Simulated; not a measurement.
**Run report: Ru, single-point calculation**

Ru (Pm-3m, 1 atom in the cell), computed with DFT, LDA, PAW with the program's default frozen-core files, scalar-relativistic, no spin polarisation.

Its volume is 0.75 times that of the source entry. It belongs to a series of runs on one base structure; here: volume scaled by 0.75, PAW files. Figures and captions count atoms from 1; the log counts them from 0 in places.

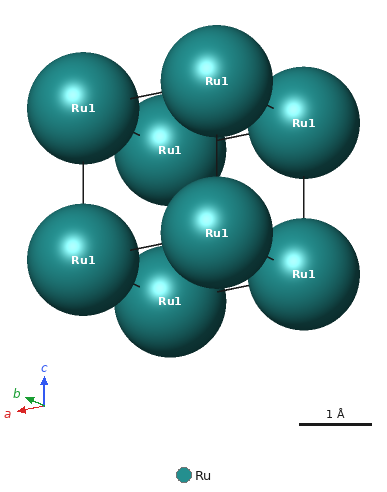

Fig. 1: The structure as given in the input (spheres-only view of the cell of the calculation, seen at an oblique angle; atoms are numbered from 1 in the order of the input). An atom can appear more than once, as a periodic image.

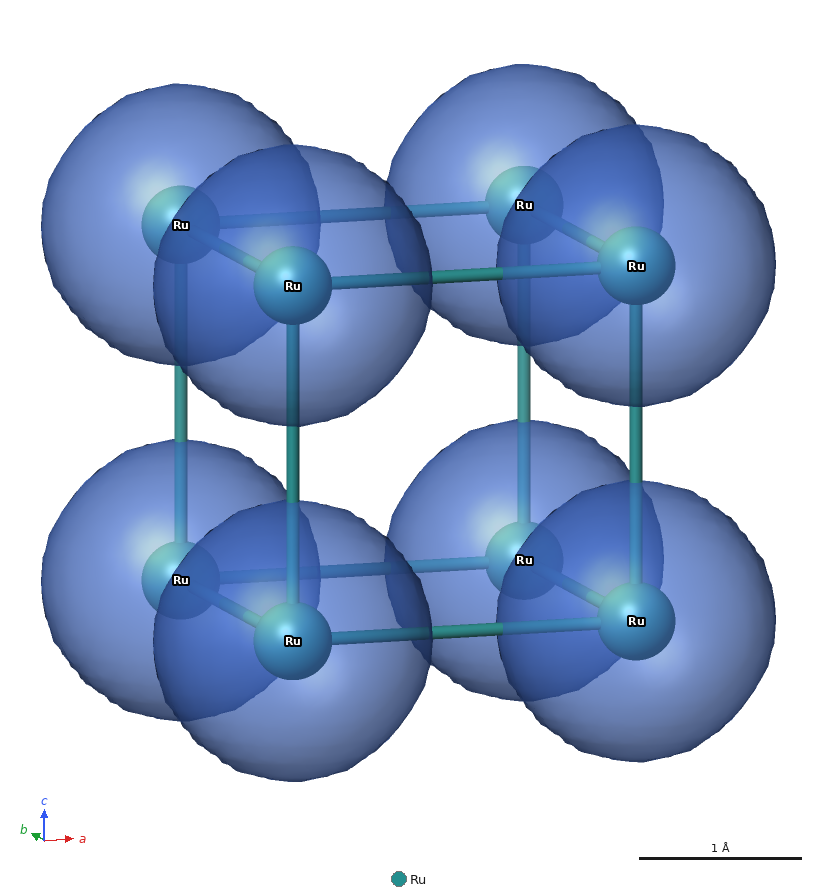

Fig. 2: Isosurface of the valence charge density (pseudo) at 1.5 e/Å³ (blue), seen slightly off an axis. Sticks mark near contacts. The outline is the cell set on symmetry axes. At this value the density breaks into separate islands; it holds about 70 % of the electrons treated as valence (semicore included). It is pinched off along the Ru–Ru (2.24 Å) contacts. On the grid the lowest density along these lines, outside the cores, is 0.87 e/Å³ (Ru–Ru, 2.24 Å). The fields are those of the smooth PAW valence density.

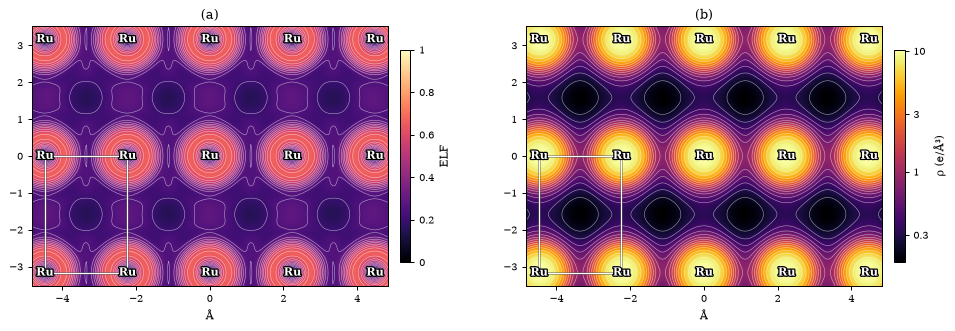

Fig. 3: (a) electron localisation function; (b) valence electron density on the (110) plane of the conventional cell. Atoms in the plane: Ru. Ru–Ru (2.24 Å): the density is about 0.87 e/Å³ at the midpoint; the ELF is about 0.25 at the midpoint (no localised pair between them). Away from the nuclei the density in this plane falls to 0.18 e/Å³ at its lowest. The strong features right at Ru lie inside the PAW spheres (semicore, d or f shells) and say nothing about bonding.

The input that produced these results follows, with the program's output.

### Input
```yaml
crystal:
  lattice:
    - [2.2389796063, 0.0, 0.0]
    - [0.0, 2.2389796063, 0.0]
    - [0.0, 0.0, 2.2389796063]
  atoms:
    - { symbol: Ru, position: [0.0, 0.0, 0.0] }
kpoints:
  mp_grid: { grid: [17, 17, 17] }
scf:
  occupations: { method: fermi_dirac, width: 0.1 }
hamiltonian:
  xc: lda
  pseudopotentials: { kind: paw }
output:
  forces: true
  stress: true
  eigenvalues: true
  populations: true
  write_density: true
  write_potential: true
  elf: true
  volumetric_format: npy
```

Launched with:
```bash
dft run input.yaml --threads 1 --pin off --max-ram 2048MiB --backend cpu --events-out ev --progress --plain --runs-dir out
```

### What the program printed
```
Engine: dft, aarch64-unknown-linux-gnu
Pseudopotentials: kind: paw
Pseudopotential: Ru, paw, valence charge 16, recommended cutoff 420 eV (normal), Ru.paw
Functional definition: SPW92
  exchange = slater_x
  correlation = pw_c
Crystal: 1 atoms, lattice volume = 11.224 Å³
Basis set: ecut = 420 eV, 203 PW (Γ)
Bands: 12, of which v1, the nominal top of the filled ones, is band 8 counted from 1 (7 counted from 0)
Symmetry: 48 space group operations
Space group: Pm-3m (ITA 221), of the structure as read, at distance tolerance 2.2e-5 Å
k-points: 165 of 4913
Non-local potential: Ru, projectors of the file, l = 0: 3, l = 1: 2, l = 2: 2, l = 3: 1
PAW form: soft (Blöchl's): semilocal exchange-correlation on the pseudo side does not see the compensation charge
PAW frozen core: Ru, regenerated for the run's functional, and the local potential with it (the file was generated under x = pbe(κ = 0.804, μ = 0.2195149727645171), c = pbe(β = 0.06672455060314922))
PAW one-centre angular grid: Ru, 590 points (default); XC on 64 Gauss nodes
Initial density: superposition of atomic densities (neutral atoms: chi_scale 0, normalization atom), corrected by the library's trained network
Initial wavefunctions: pseudopotential atomic-orbital guess
Functional: x = slater, c = lda
SCF iter   1: F=—  HF=-5755.798134 eV  |F-HF|=—  |Δ(HF+E_count)|=         —  Δρ=2.23e-2  dr2=4.16e-2  ethr=1.77e-3  ⟨swp⟩=5.1  Hψ=11267  notcnv=0
preconditioner: auto → none  [metal: Δε(μ)=0.048 eV  Ē_g=13.760 eV  σ=0.100 eV  W_gap=0.12  n_scr=6 (ndim 8)  ℏωp=31.3 eV  f_vac=0.000  D(μ)=0.85/eV (n_scr^D=6)  sad-step TF]
SCF iter   2: F=—  HF=-5755.787301 eV  |F-HF|=—  |Δ(HF+E_count)|=   1.08e-2  Δρ=1.11e-2  dr2=1.04e-2  ethr=2.60e-4  ⟨swp⟩=1.6  Hψ=3462  notcnv=0
SCF iter   3: F=—  HF=-5755.786011 eV  |F-HF|=—  |Δ(HF+E_count)|=   1.29e-3  Δρ=1.15e-3  dr2=6.43e-5  ethr=6.50e-5  ⟨swp⟩=2.2  Hψ=2965  notcnv=0
SCF iter   4: F=—  HF=-5755.786111 eV  |F-HF|=—  |Δ(HF+E_count)|=   9.94e-5  Δρ=2.14e-4  dr2=3.79e-6  ethr=4.02e-7  ⟨swp⟩=2.4  Hψ=2983  notcnv=0
iter 5 did not close the SCF: its close was put off for the readings that it lacked (scf_convergence_deferred on its scf_iter line)
SCF iter   5: F=-5755.786110 eV  HF=-5755.786110 eV  |F-HF|=6.59e-8  |Δ(HF+E_count)|=   4.26e-7  Δρ=3.06e-5  dr2=7.84e-8  ethr=2.37e-8  ⟨swp⟩=2.3  Hψ=3108  notcnv=0
SCF iter   6: F=-5755.786110 eV  HF=-5755.786110 eV  |F-HF|=1.12e-10  |Δ(HF+E_count)|=   3.36e-8  Δρ=9.00e-7  dr2=4.95e-11  ethr=4.90e-10  ⟨swp⟩=5.5  Hψ=11825  notcnv=0
SCF 1 converged in 6 iterations: F = -5755.786110 eV  dr2 = 4.95e-11
  greatest PAW one-centre occupation: 1.000 electrons in one spin orbital (limit 2), on the Ru atom at site 0 (counted from 0), in its partial waves of l = 0
SCF converged after 6 iterations
Free energy (F): -5755.786110 eV
Harris-Foulkes:  -5755.786110 eV  (|F-HF|=1.12e-10)
Internal energy: -5755.757478 eV  (E = F + TS)
E sigma→0 (E₀):  -5755.771794 eV
Entropy (-TS):   -0.028632 eV (-28.632 meV/atom)
Fermi energy:    29.648639 eV
--- Per-component energies (eV) ---
  E_band       = 28.782764
  E_kinetic    = 532.634989
  E_local      = -1154.944328  (includes V_loc(G=0)·N_el)
  E_nonlocal   = 355.543114
  E_hartree    = 385.072489
  E_xc         = -194.071070
  E_vxc        = -244.871311  (∫ρ·V_xc dr)
  E_paw        = -3344.867139  (= ΣΔE_a)
  E_vpaw       = -229.724647  (= ΣTr[D̂ρ^β])
  E_aug_tail   = -0.000211  (compensation charges beyond the density's cutoff)
  E_ewald      = -2335.697005
  E_core_change = 0.571685  (= ΣΔE_core)
  E_smearing   = -0.028632  (= −TS)
  E_closure    = 0.000000  (closes the sum)
  Σ components = -5755.786110   (vs F -5755.786110, Δ=0.00e0)
--- Forces (eV/Å), atoms counted from 1 ---
  atom   1  Ru     0.00000000     0.00000000     0.00000000
  max |Σ_I F_I| component: 1.23e-32 eV/Å
--- Stress (GPa, compression-positive) ---
      145.481636       0.000000       0.000000
       -0.000000     145.481636       0.000000
        0.000000       0.000000     145.481636
  P = ⅓ Tr σ = 145.4816 GPa (1454.816 kbar)
--- Band table (eV; the first three rows and the last of 165) ---
  k-point 0: bands = ["-44.4234", "-12.8880", "-12.8880", "-12.8880", "20.4034", "21.1461", "21.1461", "32.3913", "32.3913", "32.3913", "48.6496", "48.6496"]
  k-point 1: bands = ["-44.4080", "-12.9965", "-12.8788", "-12.8788", "20.5440", "21.1829", "21.3478", "32.1790", "32.1790", "32.4066", "47.9418", "48.9370"]
  k-point 2: bands = ["-44.3639", "-13.3017", "-12.8524", "-12.8524", "20.8576", "21.2896", "22.0274", "31.6075", "31.6075", "32.4512", "46.3323", "49.7313"]
  k-point 164: bands = ["-43.0718", "-14.9101", "-14.9076", "-14.9076", "21.7754", "21.8413", "21.8413", "35.6512", "35.6512", "37.3778", "46.5101", "47.2652"]
--- Löwdin populations: 1 site ---
  site symbol       q [e]
     0     Ru     15.9388
  spilling = 0.003826 (of n_electrons = 16.000000)
```

### File populations.tsv
```
# site	symbol	l	j	q
# orbitals = lowdin
# n_electrons = 16.000000
# spilling = 0.003826
0	Ru	0_4S	-	1.922938
0	Ru	0_5S	-	0.674346
0	Ru	1_4P	-	5.975256
0	Ru	2_4D	-	7.366243
```

### File rho_z.tsv
```
# z_ang	rho[e/angstrom^3]
# format = dft-planar-average/11
# lattice	2.238979606	0.000000000	0.000000000
# lattice	0.000000000	2.238979606	0.000000000
# lattice	0.000000000	0.000000000	2.238979606
# sites	1
# site	44	0.000000000	0.000000000	0.000000000
0.000000	2.813968e0
0.149265	2.667613e0
0.298531	2.255144e0
0.447796	1.676912e0
0.597061	1.107284e0
0.746327	6.954287e-1
0.895592	4.805588e-1
1.044857	4.013823e-1
1.194122	4.013823e-1
1.343388	4.805588e-1
1.492653	6.954287e-1
1.641918	1.107284e0
1.791184	1.676912e0
1.940449	2.255144e0
2.089714	2.667613e0
```

### Results in brief

- outcome: converged
- space group (tolerance 0.01 Å): Pm-3m (221)
- electrons treated: 16
- free energy: −5755.7861 eV
- Fermi energy: 29.649 eV
- pressure: 145.48 GPa
- largest force (length of the vector): under 0.001 eV/Å
- hardware: 1 thread of Arm Neoverse V1, 24 GiB of memory available, shared host
- wall time: 2.6 s
- peak memory: 0.27 GiB

### Remarks

The cell is under a pressure of 145 GPa at this level, so it is not at its volume of zero pressure.
